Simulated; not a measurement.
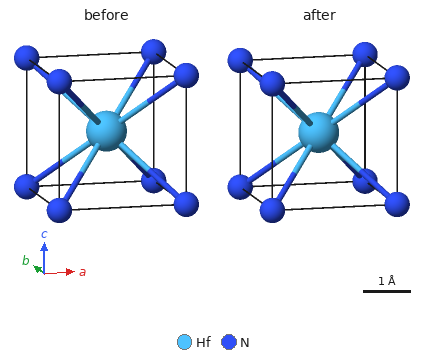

The structure of a crystal of HfN (a generated structure, set up in Pm-3m) before (left) and after (right) a relaxation, at one scale.

A ball-and-stick model of the cell of the calculation, seen slightly off an axis.

The run lets cell and atoms move.

Computed with an electronic-structure code, Kohn-Sham DFT of a periodic cell, PBEsol0, built-in PAW.

Input file:
```yaml
crystal:
  lattice:
    - [2.82503, 0.0, 0.0]
    - [0.0, 2.82503, 0.0]
    - [0.0, 0.0, 2.82503]
  atoms:
    - { symbol: Hf, position: [0.5, 0.5, 0.5] }
    - { symbol: "N", position: [0.0, 0.0, 0.0] }
hamiltonian:
  xc: { exchange: pbesol, correlation: pbesol, exx: { coeff: 0.25 } }
  pseudopotentials: { kind: paw }
kpoints:
  mp_grid: { grid: [5, 5, 5] }
scf:
  occupations: { method: fermi_dirac, width: 0.05 }
output:
  forces: true
  stress: true
  eigenvalues: true
relax:
  f_tol: 0.01
  max_steps: 40
  cell: { stress_tol: 0.05 }
```

**Describe what moved and what it gained.**

The atoms keep their places relative to the cell (all moves are under 0.005 Å). The volume changes by −5.0 %, with a = b = c 2.825 → 2.777 Å (−1.7 %). Near-neighbour distances that change, for instance: Hf–Hf 2.825 → 2.777 Å, Hf–N 2.447 → 2.405 Å. The space group stays Pm-3m (No. 221). The energy falls by 23.5 meV per atom in 4 accepted moves (6 points after the start). All forces vanish by symmetry, so only the cell relaxes. Pressure: −12.83 GPa at the start and 0.00 GPa at the end. The SCF was repeated twice at an unchanged geometry on a basis and grid sized afresh for the cell, which shifted the energy by 1.1 meV per atom at most.

Limits of the set-up: the k-point mesh may be coarse for a cell with partly filled bands.

Timing: the PBEsol0 cell relaxation behind this (2 atoms in its input) took 69 s (wall time) on one NVIDIA H100 GPU, with 2 threads of AMD EPYC 7R13 (Zen 3). The host was shared, so the time is rough. The program was a development build.
